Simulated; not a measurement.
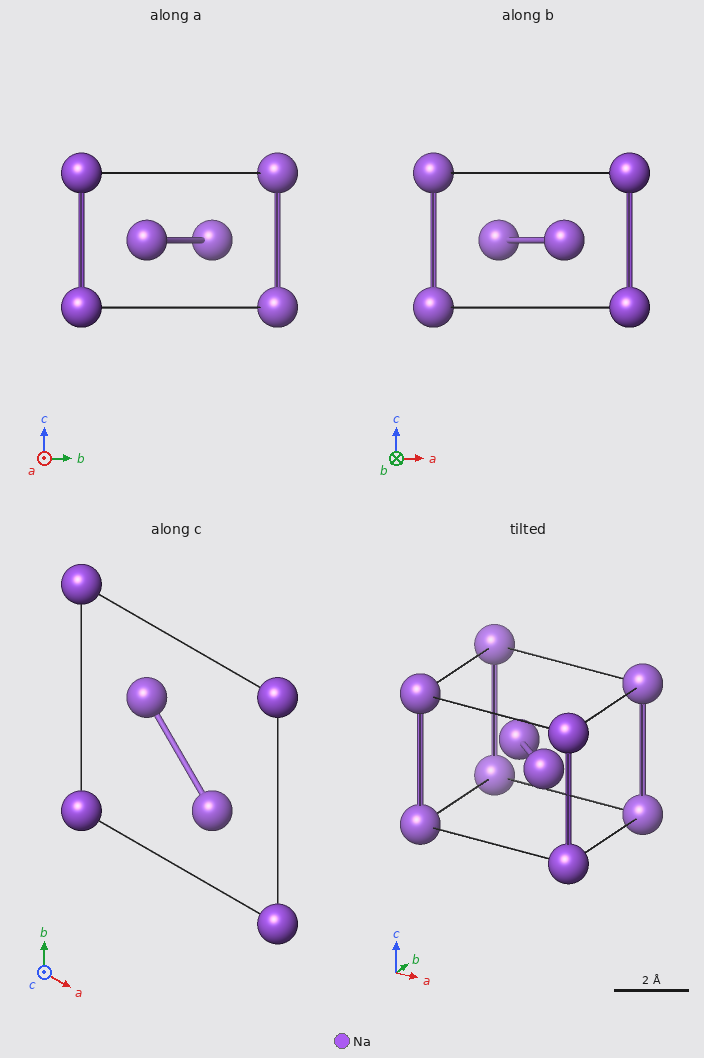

We look at a ball-and-stick model of the crystal along the a axis, along the b axis, along the c axis and slightly off an axis. The conventional unit cell is outlined; an atom on or near a face, edge or corner is repeated at each equivalent position.

Lattice parameters: a = 6.1401 Å, b = 6.1401 Å, c = 3.6414 Å, α = 90.000°, β = 90.000°, γ = 120.000°.

**Reconstruct the structure as a CIF in P1 with every atom of the cell.**

```cif
data_structure
_symmetry_space_group_name_H-M 'P 1'
_symmetry_Int_Tables_number 1
_cell_length_a 6.1401
_cell_length_b 6.1401
_cell_length_c 3.6414
_cell_angle_alpha 90.000
_cell_angle_beta 90.000
_cell_angle_gamma 120.000
_cell_volume 118.89
loop_
_atom_site_label
_atom_site_type_symbol
_atom_site_fract_x
_atom_site_fract_y
_atom_site_fract_z
_atom_site_occupancy
Na1 Na 0.0000 0.0000 0.0000 1
Na2 Na 0.3333 0.6667 0.5000 1
Na3 Na 0.6667 0.3333 0.5000 1
```

The model was built from a structure type filled with this element by a generator (whether the element takes this form wasn't checked). Atoms and cell were optimised with the program, DFT, revPBE, plane waves (420 eV) with PAW, scalar-relativistic.

Run time: the revPBE relaxation behind this (3 atoms in its input) took 6.7 s on 2 threads of Arm Neoverse V1. The command was `dft run input.yaml --threads 2 --pin off --max-ram 5120MiB --backend cpu --events-out ev --progress --plain --runs-dir out`. The host was shared, and the program was a development build.
